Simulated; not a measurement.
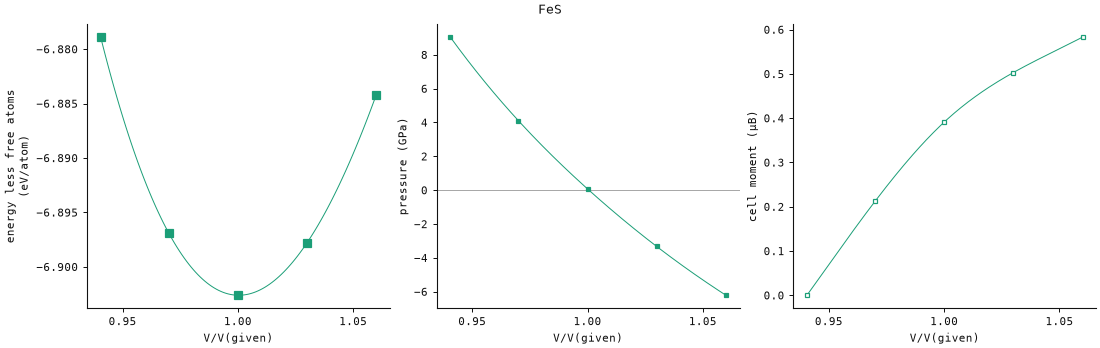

The picture above shows the energy less free atoms, pressure and cell moment against V/V(given) for FeS, space group F-43m (No. 216) (cell built by us, not taken from a database).

Structure:
```xyz
2
Lattice="0.0000 2.4718 2.4718 2.4718 0.0000 2.4718 2.4718 2.4718 0.0000" Properties=species:S:1:pos:R:3 pbc="T T T"
Fe    0.0000    0.0000    0.0000
S     1.2359    1.2359    1.2359
```

Calculation: periodic Kohn-Sham DFT of a crystal at fixed atoms, scaled to the stated factor times the given cell; pressure positive in compression, energy less spherical unpolarised free atoms. Level: PBE, collinear spin.

method all-electron LAPW; relativity scalar; k mesh 14×14×14; occupations Fermi–Dirac; smearing width 0.08 eV; basis error target 1 (meV/atom); nucleus Gaussian.

V(given) is 15.10 Å³/atom.

### How stiff is the solid, and where is its volume at rest?

A third-order Birch–Murnaghan fit gives V0 = 15.11 Å³/atom, B0 = 124 GPa and B′ = 5.2.

### Read off the course of the pressure.

It falls from 9.0 GPa at V/V(given) 0.941 to −6.2 GPa at 1.060, and changes sign near 1.001.

Note: the moment on Fe can depend on the start.

The computed values:

| V/V(given) | energy less free atoms (eV/atom) | pressure (GPa) | cell moment (μB) |
| --- | --- | --- | --- |
| 0.941 | −6.8789 | 9.0 | 0.000 |
| 0.970 | −6.8969 | 4.1 | 0.212 |
| 1.000 | −6.9026 | 0.1 | 0.391 |
| 1.030 | −6.8978 | −3.3 | 0.503 |
| 1.060 | −6.8842 | −6.2 | 0.583 |

Cost: 5 timed runs behind this (inputs of 2 atoms) needed 74 to 98 s of wall time each (median 90 s), on one thread of Intel Xeon Platinum 8488C (Sapphire Rapids). Launch command: `dft run input.yaml --threads 1 --pin off --max-ram 3072MiB --backend cpu --events-out ev --progress --plain --runs-dir out`. The hosts were shared, and the program was a development build.
